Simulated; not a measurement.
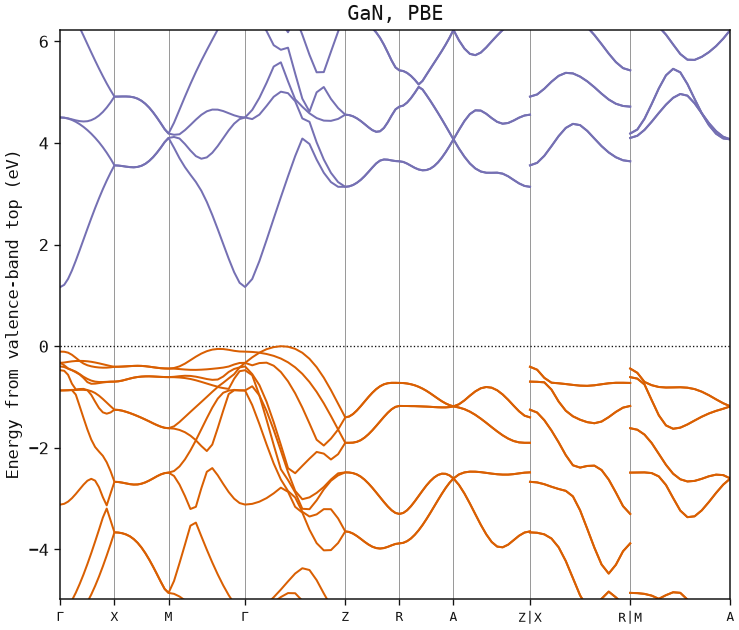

What does this figure show?

Band structure of GaN, space group P4_12_12 (No. 92), 8 atoms in the cell. Computed with an electronic-structure code: DFT PBE, scalar-relativistic, plane waves, PAW, no spin polarisation, 6×6×10 k mesh, Gaussian smearing of 0.02 eV. Energies are counted from the top of the valence band.

The material is gapped. The gap along this path is 1.17 eV and indirect, from the valence-band top between Γ and Z to the conduction-band bottom at Γ; the smallest direct gap is 1.27 eV, at Γ. The top valence band spans 1.4 eV and the lowest conduction band 3.8 eV. The direct gaps are 5.25 eV at A, 4.54 eV at M and 3.96 eV at X.

The structure is an invented one, so it need not be a known or stable phase.

Run time: the PBE single point behind this (8 atoms in its input) needed 3.9 min on one thread of Arm Neoverse V1, with a peak memory of 0.63 GiB. The host was shared with other jobs. The program was a development build.
